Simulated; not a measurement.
Run report: Ga₂AsP, molecular dynamics (part 1 of 2)

The run: molecular dynamics of Ga₂AsP (P3m1, 16 atoms in the cell). Method and program: DFT, r2SCAN, plane waves, PAW, no spin polarisation.

The structure was built on a prototype by a generator; it need not be a known phase. The geometry comes from this level: r2SCAN. It belongs to a series of runs on one base structure; here: NVT, Nosé–Hoover thermostat at 200 K. Figures and captions count atoms from 1; the log counts them from 0 in places.

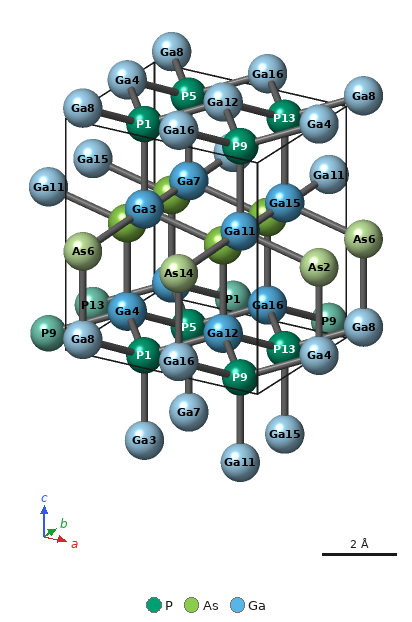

Figure 1. The starting structure (ball-and-stick view of the cell of the calculation, seen slightly off an axis; neighbours outside the cell are drawn fainter; atoms are numbered from 1 in the order of the input). An atom can appear more than once, as a periodic image. Near neighbours in the periodic cell (some may lie outside the picture): P has 4 Ga at 2.37 to 2.39 Å; As has 4 Ga at 2.42 to 2.46 Å; Ga has 3 As at 2.42 Å and 1 P at 2.37 Å; Ga has 1 As at 2.46 Å and 3 P at 2.39 Å.

The input:
```yaml
crystal:
  lattice:
    - [7.8367795409, 0.0, 0.0]
    - [-3.9183897704, 6.7868501663, 0.0]
    - [0.0, 0.0, 6.4588142234]
  atoms:
    - { symbol: P, position: [0.3333333333, 0.1666666667, -0.0001326267] }
    - { symbol: As, position: [0.1666666667, 0.3333333333, 0.4988408442] }
    - { symbol: Ga, position: [0.3333333333, 0.1666666667, 0.6329185593] }
    - { symbol: Ga, position: [0.1666666667, 0.3333333333, 0.1183732232] }
    - { symbol: P, position: [0.3333333333, 0.6666666667, -0.0001326267] }
    - { symbol: As, position: [0.1666666667, 0.8333333333, 0.4988408442] }
    - { symbol: Ga, position: [0.3333333333, 0.6666666667, 0.6329185593] }
    - { symbol: Ga, position: [0.1666666667, 0.8333333333, 0.1183732232] }
    - { symbol: P, position: [0.8333333333, 0.1666666667, -0.0001326267] }
    - { symbol: As, position: [0.6666666667, 0.3333333333, 0.4988408442] }
    - { symbol: Ga, position: [0.8333333333, 0.1666666667, 0.6329185593] }
    - { symbol: Ga, position: [0.6666666667, 0.3333333333, 0.1183732232] }
    - { symbol: P, position: [0.8333333333, 0.6666666667, -0.0001326267] }
    - { symbol: As, position: [0.6666666667, 0.8333333333, 0.4988408442] }
    - { symbol: Ga, position: [0.8333333333, 0.6666666667, 0.6329185593] }
    - { symbol: Ga, position: [0.6666666667, 0.8333333333, 0.1183732232] }
kpoints:
  mp_grid: { grid: [3, 3, 2] }
hamiltonian:
  xc: r2scan
scf:
  occupations: { method: fermi_dirac, width: 0.02 }
md:
  ensemble: nvt_nose_hoover
  temperature: 200
  timestep: 1.5
  n_steps: 20
  initial_velocities: maxwell_boltzmann
  seed: 9355
```

Run on 4 threads of Arm Neoverse V1, 112 GiB of memory available, shared host.

Run as:
```bash
dft run input.yaml --threads 4 --pin off --max-ram 3686MiB --backend cpu --events-out ev --progress --plain --runs-dir out
```

Output:
```
Warning: md: disabling space-group detection — thermal motion breaks the input geometry's symmetry, so no spatial operation reduces the k-mesh or symmetrises the density; time reversal is kept, so that k and −k are solved as one point where they differ and the mesh holds both, and exact exchange and, on two spinor components, a DFT+U term hold to it where the run has them: on two components no moment then forms, and a state that bears one, which a typed moment (crystal.atoms[].spin; refused beside efield: under a hybrid functional) reaches, can lie lower, under hf by electronvolts; crystal.symmetry.detect: false (a key that needs symmetry detection or time reversal refuses this as the deck is read) with time_reversal: false beside it drops time reversal too
Engine: dft, aarch64-unknown-linux-gnu
Pseudopotentials: kind: paw
Pseudopotential: P, paw, valence charge 5, recommended cutoff 500 eV (meta_gga), P.paw
Pseudopotential: As, paw, valence charge 15, recommended cutoff 500 eV (meta_gga), As.paw
Pseudopotential: Ga, paw, valence charge 13, recommended cutoff 500 eV (meta_gga), Ga.paw
Functional definition: r2SCAN
  parameter k0 = 0.174
  parameter k1 = 0.065
  parameter a1 = 4.9479
  exchange = r2scan_x(k0 = k0, k1 = k1, a1 = a1)
  correlation = r2scan_c
Crystal: 16 atoms, lattice volume = 343.525 Å³
Basis set: ecut = 500 eV, 8777 PW (Γ), exchange–correlation on 240×240×192 points (64 copies of the dense FFT grid, shifted against one another)
Bands: 111, of which v1, the nominal top of the filled ones, is band 92 counted from 1 (91 counted from 0)
Symmetry: 1 space group operations
k-points: 10 of 18 (time reversal used)
Non-local potential: P, projectors of the file, l = 0: 2, l = 1: 2, l = 2: 2
Non-local potential: As, projectors of the file, l = 0: 2, l = 1: 2, l = 2: 3, l = 3: 1
Non-local potential: Ga, projectors of the file, l = 0: 2, l = 1: 2, l = 2: 3, l = 3: 1
PAW form: soft (Blöchl's): semilocal exchange-correlation on the pseudo side does not see the compensation charge
PAW frozen core: P, regenerated for the run's functional (the file was generated under x = pbe(κ = 0.804, μ = 0.2195149727645171), c = pbe(β = 0.06672455060314922))
PAW frozen core: As, regenerated for the run's functional (the file was generated under x = pbe(κ = 0.804, μ = 0.2195149727645171), c = pbe(β = 0.06672455060314922))
PAW frozen core: Ga, regenerated for the run's functional (the file was generated under x = pbe(κ = 0.804, μ = 0.2195149727645171), c = pbe(β = 0.06672455060314922))
PAW one-centre angular grid: P, 302 points (default); XC on 160 Gauss nodes
PAW one-centre angular grid: As, 590 points (default); XC on 160 Gauss nodes
PAW one-centre angular grid: Ga, 590 points (default); XC on 160 Gauss nodes
Initial density: superposition of atomic densities (neutral atoms: chi_scale 0, normalization atom), corrected by the library's trained network
Initial wavefunctions: pseudopotential atomic-orbital guess
Functional: x = r2scan, c = r2scan; τ floored in thin density (d = 2e-4 eV/Å³)
SCF iter   1: F=—  HF=-52824.561314 eV  |F-HF|=—  |Δ(HF+E_count)|=         —  Δρ=8.64e-3  dr2=1.48e-1  dr2_τ=4.57e-2  ethr=1.77e-3  ⟨swp⟩=6.7  Hψ=4381  notcnv=0  defer=9
preconditioner: auto → Resta (q_TF=auto, 2.459 Å⁻¹)  ε∞=3.6  [insulator: Δε(μ)=1.264 eV  Ē_g=14.948 eV  σ=0.020 eV  W_gap=1.00  n_scr=82 (ndim 8)  ℏωp=24.0 eV  f_vac=0.049  D(μ)=0.00/eV (n_scr^D=0)  ε∞_Penn≈3.6]
SCF iter   2: F=—  HF=-52824.627356 eV  |F-HF|=—  |Δ(HF+E_count)|=   6.60e-2  Δρ=2.17e-3  dr2=1.10e-2  dr2_τ=6.52e-4  ethr=8.03e-5  ⟨swp⟩=3.1  Hψ=2353  notcnv=0  defer=114
SCF iter   3: F=—  HF=-52824.624186 eV  |F-HF|=—  |Δ(HF+E_count)|=   3.17e-3  Δρ=1.93e-3  dr2=5.75e-3  dr2_τ=7.89e-5  ethr=5.98e-6  ⟨swp⟩=2.0  Hψ=1792  notcnv=0  defer=64
automatic band count: iteration 3 solves 106 bands in place of 111: the levels show a gap, and the empty bands left out lie too high to hold charge; the band table lists the bands solved (type scf.n_extra_bands for more)
SCF iter   4: F=—  HF=-52824.624840 eV  |F-HF|=—  |Δ(HF+E_count)|=   6.53e-4  Δρ=3.89e-4  dr2=4.08e-4  dr2_τ=6.87e-6  ethr=3.13e-6  ⟨swp⟩=2.9  Hψ=1918  notcnv=0  defer=64
SCF iter   5: F=—  HF=-52824.624837 eV  |F-HF|=—  |Δ(HF+E_count)|=   2.31e-6  Δρ=9.64e-5  dr2=2.74e-5  dr2_τ=1.02e-6  ethr=2.22e-7  ⟨swp⟩=2.0  Hψ=1916  notcnv=0  defer=64
SCF iter   6: F=—  HF=-52824.624832 eV  |F-HF|=—  |Δ(HF+E_count)|=   5.10e-6  Δρ=3.95e-5  dr2=5.84e-6  dr2_τ=1.80e-7  ethr=1.49e-8  ⟨swp⟩=2.3  Hψ=1920  notcnv=0  defer=64
SCF iter   7: F=—  HF=-52824.624775 eV  |F-HF|=—  |Δ(HF+E_count)|=   5.69e-5  Δρ=6.76e-6  dr2=2.23e-7  dr2_τ=3.98e-9  ethr=3.18e-9  ⟨swp⟩=2.0  Hψ=1316  notcnv=0  defer=64
SCF iter   8: F=—  HF=-52824.624775 eV  |F-HF|=—  |Δ(HF+E_count)|=   1.54e-7  Δρ=3.40e-6  dr2=4.19e-8  dr2_τ=9.32e-10  ethr=1.21e-10  ⟨swp⟩=2.4  Hψ=1720  notcnv=0  defer=64
SCF iter   9: F=-52824.624775 eV  HF=-52824.624775 eV  |F-HF|=2.07e-9  |Δ(HF+E_count)|=   2.98e-8  Δρ=1.29e-6  dr2=4.43e-9  dr2_τ=1.70e-10  ethr=8.70e-12  ⟨swp⟩=5.0  Hψ=3853  notcnv=0
SCF 1 converged in 9 iterations: F = -52824.624775 eV  dr2 = 4.43e-9
  greatest PAW one-centre occupation: 0.999 electrons in one spin orbital (limit 2), on the As atom at site 13 (counted from 0), in its partial waves of l = 2
md step     0: t =     0.00 fs  T =   200.0 K  F+E_penalty+E_count = -52824.62477543 eV  E_kin = 0.387780 eV  conserved = -52824.23699543 eV  (9 SCF iters)
Initial density: handed on by an earlier stage of this run
Initial wavefunctions: those handed on with the density
iter 1 solved again at ethr=2.96e-7 eV; its pass at ethr=3.10e-3 eV (dr2=5.45e-4 eV) is discarded
SCF iter   1: F=—  HF=-52824.621699 eV  |F-HF|=—  |Δ(HF+E_count)|=         —  Δρ=5.00e-4  dr2=6.13e-4  dr2_τ=8.30e-4  ethr=2.96e-7  ⟨swp⟩=3.8  Hψ=5005  notcnv=0
automatic band count: iteration 1 solves 106 bands in place of 111: the levels show a gap, and the empty bands left out lie too high to hold charge; the band table lists the bands solved (type scf.n_extra_bands for more)
preconditioner: auto → Resta (q_TF=auto, 2.459 Å⁻¹)  ε∞=3.8  [insulator: Δε(μ)=1.268 eV  Ē_g=14.286 eV  σ=0.020 eV  W_gap=1.00  n_scr=82 (ndim 8)  ℏωp=24.0 eV  f_vac=0.048  D(μ)=0.00/eV (n_scr^D=0)  ε∞_Penn≈3.8]
SCF iter   2: F=—  HF=-52824.622864 eV  |F-HF|=—  |Δ(HF+E_count)|=   1.16e-3  Δρ=2.78e-4  dr2=1.37e-4  dr2_τ=1.64e-6  ethr=2.96e-7  ⟨swp⟩=2.0  Hψ=1676  notcnv=0
SCF iter   3: F=—  HF=-52824.622890 eV  |F-HF|=—  |Δ(HF+E_count)|=   2.63e-5  Δρ=6.94e-5  dr2=1.33e-5  dr2_τ=1.82e-7  ethr=7.44e-8  ⟨swp⟩=3.0  Hψ=2045  notcnv=0
SCF iter   4: F=—  HF=-52824.622819 eV  |F-HF|=—  |Δ(HF+E_count)|=   7.05e-5  Δρ=1.83e-5  dr2=1.06e-6  dr2_τ=1.68e-8  ethr=7.24e-9  ⟨swp⟩=2.0  Hψ=1920  notcnv=0
SCF iter   5: F=—  HF=-52824.622819 eV  |F-HF|=—  |Δ(HF+E_count)|=   2.48e-7  Δρ=8.64e-6  dr2=2.35e-7  dr2_τ=2.84e-9  ethr=5.77e-10  ⟨swp⟩=2.0  Hψ=1980  notcnv=0
SCF iter   6: F=—  HF=-52824.622819 eV  |F-HF|=—  |Δ(HF+E_count)|=   6.70e-8  Δρ=2.62e-6  dr2=3.01e-8  dr2_τ=4.77e-10  ethr=1.28e-10  ⟨swp⟩=2.0  Hψ=1780  notcnv=0
SCF iter   7: F=-52824.622819 eV  HF=-52824.622819 eV  |F-HF|=7.64e-10  |Δ(HF+E_count)|=   4.22e-9  Δρ=1.21e-6  dr2=5.66e-9  dr2_τ=6.39e-11  ethr=8.70e-12  ⟨swp⟩=5.0  Hψ=3967  notcnv=0
SCF 2 converged in 7 iterations: F = -52824.622819 eV  dr2 = 5.66e-9
  greatest PAW one-centre occupation: 0.999 electrons in one spin orbital (limit 2), on the As atom at site 1 (counted from 0), in its partial waves of l = 2
md step     1: t =     1.50 fs  T =   199.0 K  F+E_penalty+E_count = -52824.62281931 eV  E_kin = 0.385833 eV  conserved = -52824.23698673 eV  (7 SCF iters)
[... from here on the SCF iterations and repeated set-up lines of each step are left out, up to the last step ...]
SCF 3 converged in 7 iterations: F = -52824.616575 eV  dr2 = 5.61e-9
md step     2: t =     3.00 fs  T =   195.8 K  F+E_penalty+E_count = -52824.61657496 eV  E_kin = 0.379607 eV  conserved = -52824.23696939 eV  (7 SCF iters)
SCF 4 converged in 7 iterations: F = -52824.606295 eV  dr2 = 5.44e-9
md step     3: t =     4.50 fs  T =   190.5 K  F+E_penalty+E_count = -52824.60629465 eV  E_kin = 0.369356 eV  conserved = -52824.23694450 eV  (7 SCF iters)
SCF 5 converged in 7 iterations: F = -52824.592352 eV  dr2 = 5.26e-9
md step     4: t =     6.00 fs  T =   183.3 K  F+E_penalty+E_count = -52824.59235239 eV  E_kin = 0.355458 eV  conserved = -52824.23691316 eV  (7 SCF iters)
SCF 6 converged in 2 iterations: F = -52824.575227 eV  dr2 = 8.54e-9
md step     5: t =     7.50 fs  T =   174.5 K  F+E_penalty+E_count = -52824.57522669 eV  E_kin = 0.338394 eV  conserved = -52824.23687663 eV  (2 SCF iters)
SCF 7 converged in 3 iterations: F = -52824.555481 eV  dr2 = 1.92e-9
md step     6: t =     9.00 fs  T =   164.4 K  F+E_penalty+E_count = -52824.55548115 eV  E_kin = 0.318732 eV  conserved = -52824.23683635 eV  (3 SCF iters)
SCF 8 converged in 2 iterations: F = -52824.533744 eV  dr2 = 3.18e-9
md step     7: t =    10.50 fs  T =   153.2 K  F+E_penalty+E_count = -52824.53374358 eV  E_kin = 0.297102 eV  conserved = -52824.23679368 eV  (2 SCF iters)
SCF 9 converged in 2 iterations: F = -52824.510684 eV  dr2 = 2.28e-9
md step     8: t =    12.00 fs  T =   141.4 K  F+E_penalty+E_count = -52824.51068405 eV  E_kin = 0.274177 eV  conserved = -52824.23674980 eV  (2 SCF iters)
SCF 10 converged in 2 iterations: F = -52824.486993 eV  dr2 = 2.06e-9
md step     9: t =    13.50 fs  T =   129.3 K  F+E_penalty+E_count = -52824.48699299 eV  E_kin = 0.250647 eV  conserved = -52824.23670594 eV  (2 SCF iters)
SCF 11 converged in 7 iterations: F = -52824.463360 eV  dr2 = 3.45e-9
md step    10: t =    15.00 fs  T =   117.2 K  F+E_penalty+E_count = -52824.46335967 eV  E_kin = 0.227202 eV  conserved = -52824.23666342 eV  (7 SCF iters)
SCF 12 converged in 2 iterations: F = -52824.440452 eV  dr2 = 1.01e-8
md step    11: t =    16.50 fs  T =   105.5 K  F+E_penalty+E_count = -52824.44045158 eV  E_kin = 0.204505 eV  conserved = -52824.23662358 eV  (2 SCF iters)
SCF 13 converged in 3 iterations: F = -52824.418895 eV  dr2 = 4.21e-9
md step    12: t =    18.00 fs  T =    94.5 K  F+E_penalty+E_count = -52824.41889522 eV  E_kin = 0.183180 eV  conserved = -52824.23658761 eV  (3 SCF iters)
SCF 14 converged in 2 iterations: F = -52824.399259 eV  dr2 = 9.51e-9
md step    13: t =    19.50 fs  T =    84.5 K  F+E_penalty+E_count = -52824.39925859 eV  E_kin = 0.163792 eV  conserved = -52824.23655639 eV  (2 SCF iters)
SCF 15 converged in 3 iterations: F = -52824.382036 eV  dr2 = 2.08e-9
md step    14: t =    21.00 fs  T =    75.7 K  F+E_penalty+E_count = -52824.38203602 eV  E_kin = 0.146830 eV  conserved = -52824.23653067 eV  (3 SCF iters)
SCF 16 converged in 2 iterations: F = -52824.367635 eV  dr2 = 9.82e-9
md step    15: t =    22.50 fs  T =    68.4 K  F+E_penalty+E_count = -52824.36763546 eV  E_kin = 0.132700 eV  conserved = -52824.23651107 eV  (2 SCF iters)
SCF 17 converged in 2 iterations: F = -52824.356369 eV  dr2 = 3.34e-9
md step    16: t =    24.00 fs  T =    62.8 K  F+E_penalty+E_count = -52824.35636850 eV  E_kin = 0.121713 eV  conserved = -52824.23649807 eV  (2 SCF iters)
SCF 18 converged in 2 iterations: F = -52824.348443 eV  dr2 = 5.40e-9
md step    17: t =    25.50 fs  T =    58.8 K  F+E_penalty+E_count = -52824.34844339 eV  E_kin = 0.114079 eV  conserved = -52824.23649193 eV  (2 SCF iters)
SCF 19 converged in 2 iterations: F = -52824.343961 eV  dr2 = 3.56e-9
md step    18: t =    27.00 fs  T =    56.7 K  F+E_penalty+E_count = -52824.34396099 eV  E_kin = 0.109903 eV  conserved = -52824.23649268 eV  (2 SCF iters)
SCF 20 converged in 2 iterations: F = -52824.342914 eV  dr2 = 4.02e-9
md step    19: t =    28.50 fs  T =    56.3 K  F+E_penalty+E_count = -52824.34291388 eV  E_kin = 0.109186 eV  conserved = -52824.23650007 eV  (2 SCF iters)
iter 1 solved again at ethr=5.12e-8 eV; its pass at ethr=3.10e-3 eV (dr2=9.43e-5 eV) is discarded
SCF iter   1: F=—  HF=-52824.344866 eV  |F-HF|=—  |Δ(HF+E_count)|=         —  Δρ=2.69e-4  dr2=1.29e-4  dr2_τ=2.43e-4  ethr=5.12e-8  ⟨swp⟩=3.6  Hψ=4939  notcnv=0
automatic band count: iteration 1 solves 106 bands in place of 111: the levels show a gap, and the empty bands left out lie too high to hold charge; the band table lists the bands solved (type scf.n_extra_bands for more)
preconditioner: auto → Resta (q_TF=auto, 2.459 Å⁻¹)  ε∞=3.8  [insulator: Δε(μ)=1.097 eV  Ē_g=14.262 eV  σ=0.020 eV  W_gap=1.00  n_scr=82 (ndim 8)  ℏωp=24.0 eV  f_vac=0.047  D(μ)=0.00/eV (n_scr^D=0)  ε∞_Penn≈3.8]
SCF iter   2: F=—  HF=-52824.345257 eV  |F-HF|=—  |Δ(HF+E_count)|=   3.90e-4  Δρ=1.52e-4  dr2=2.89e-5  dr2_τ=3.22e-7  ethr=5.12e-8  ⟨swp⟩=2.1  Hψ=1739  notcnv=0
SCF iter   3: F=—  HF=-52824.345262 eV  |F-HF|=—  |Δ(HF+E_count)|=   4.88e-6  Δρ=4.57e-5  dr2=3.76e-6  dr2_τ=3.73e-8  ethr=1.57e-8  ⟨swp⟩=3.0  Hψ=1893  notcnv=0
SCF iter   4: F=—  HF=-52824.345188 eV  |F-HF|=—  |Δ(HF+E_count)|=   7.32e-5  Δρ=8.27e-6  dr2=2.24e-7  dr2_τ=3.29e-9  ethr=2.05e-9  ⟨swp⟩=2.0  Hψ=1850  notcnv=0
SCF iter   5: F=—  HF=-52824.345188 eV  |F-HF|=—  |Δ(HF+E_count)|=   4.75e-8  Δρ=3.72e-6  dr2=4.43e-8  dr2_τ=5.18e-10  ethr=1.21e-10  ⟨swp⟩=2.1  Hψ=1981  notcnv=0
SCF iter   6: F=-52824.345188 eV  HF=-52824.345188 eV  |F-HF|=8.44e-10  |Δ(HF+E_count)|=   6.53e-9  Δρ=9.13e-7  dr2=3.60e-9  dr2_τ=8.37e-11  ethr=8.70e-12  ⟨swp⟩=5.0  Hψ=3922  notcnv=0
SCF 21 converged in 6 iterations: F = -52824.345188 eV  dr2 = 3.60e-9
md step    20: t =    30.00 fs  T =    57.7 K  F+E_penalty+E_count = -52824.34518831 eV  E_kin = 0.111824 eV  conserved = -52824.23651382 eV  (6 SCF iters)
iter 1 solved again at ethr=1.96e-12 eV; its pass at ethr=3.10e-3 eV (dr2=3.60e-9 eV) is discarded
SCF iter   1: F=—  HF=-52824.345188 eV  |F-HF|=—  |Δ(HF+E_count)|=         —  Δρ=9.13e-7  dr2=3.60e-9  dr2_τ=8.37e-11  ethr=1.96e-12  ⟨swp⟩=7.4  Hψ=4446  notcnv=0  defer=4
preconditioner: auto → Resta (q_TF=auto, 2.459 Å⁻¹)  ε∞=3.6  [insulator: Δε(μ)=1.097 eV  Ē_g=14.797 eV  σ=0.020 eV  W_gap=1.00  n_scr=82 (ndim 8)  ℏωp=24.0 eV  f_vac=0.047  D(μ)=0.00/eV (n_scr^D=0)  ε∞_Penn≈3.6]
SCF iter   2: F=-52824.345188 eV  HF=-52824.345188 eV  |F-HF|=1.22e-9  |Δ(HF+E_count)|=   1.37e-9  Δρ=5.90e-7  dr2=1.45e-9  dr2_τ=1.90e-11  ethr=1.96e-12  ⟨swp⟩=4.0  Hψ=3223  notcnv=0
SCF 22 converged in 2 iterations: F = -52824.345188 eV  dr2 = 1.45e-9
```

Time and hardware: the r2SCAN dynamics run behind this (16 atoms in its input) took 6.1 min of wall time on 4 threads of Arm Neoverse V1. The machine was shared with other jobs. The program was a development build.
